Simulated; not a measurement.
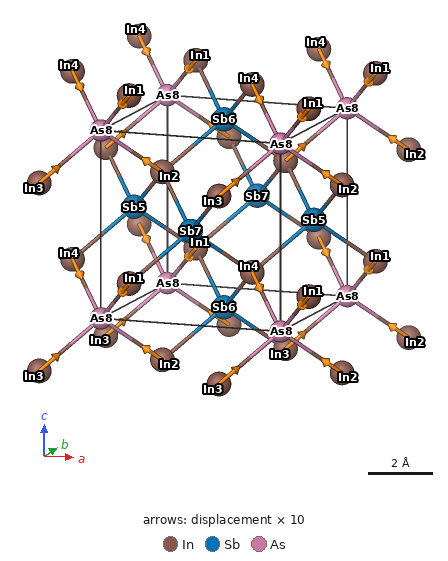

This is a relaxation of a crystal of In4Sb3As (a generated structure, set up in P-43m) (coarse preliminary run). The starting structure is drawn; orange arrows show the displacements (the part carried along by the change of the cell is left out), 10 times their true length.

Style: ball-and-stick. Shown: the cell of the calculation, slightly off an axis.

The calculation used DFT PBE, scalar-relativistic, plane waves, PAW. Set-up: plane-wave cutoff 420 eV; k-point mesh 4 × 4 × 4; occupations gaussian; smearing width 0.1 eV; no spin polarisation; cell and atoms relaxed; force threshold 0.04 eV/Å; at most 70 steps.

Which element moves most?

Indium: up to 0.092 Å, against 0.000 Å for arsenic.

Describe the change and its energy.

The largest moves relative to the cell, 0.092 Å, are those of In1, In2, In3 and In4. In3 goes along [1 1 1]. As and Sb stay in place. Cell: a = b = c 6.002 → 6.512 Å (+8.5 %). Volume +27.7 %. Near-neighbour distances that change, for instance: In1–Sb5 2.599 → 2.852 Å, In1–As8 2.599 → 2.727 Å. Bond angles that change, for instance: In1–Sb5–In2 109.5° → 113.0°. The space group stays P-43m (No. 215). The energy falls by 374 meV per atom in 3 accepted moves (4 points after the start). The largest force component goes from 0.8 to 0.018 eV/Å. The pressure goes from 18.42 to 0.27 GPa. The SCF was repeated once at an unchanged geometry on a basis and grid sized afresh for the cell, which shifted the energy by 2.2 meV per atom at most.

Run time: the PBE cell relaxation behind this (8 atoms in its input) needed 82 s (wall time) on one thread of Arm Neoverse V2, with a peak memory of 0.53 GiB. The command was `dft run input.yaml --threads 1 --pin off --max-ram 2560MiB --backend cpu --events-out ev --progress --plain --runs-dir out`. The host was shared, so the time is rough. The program was a development build.
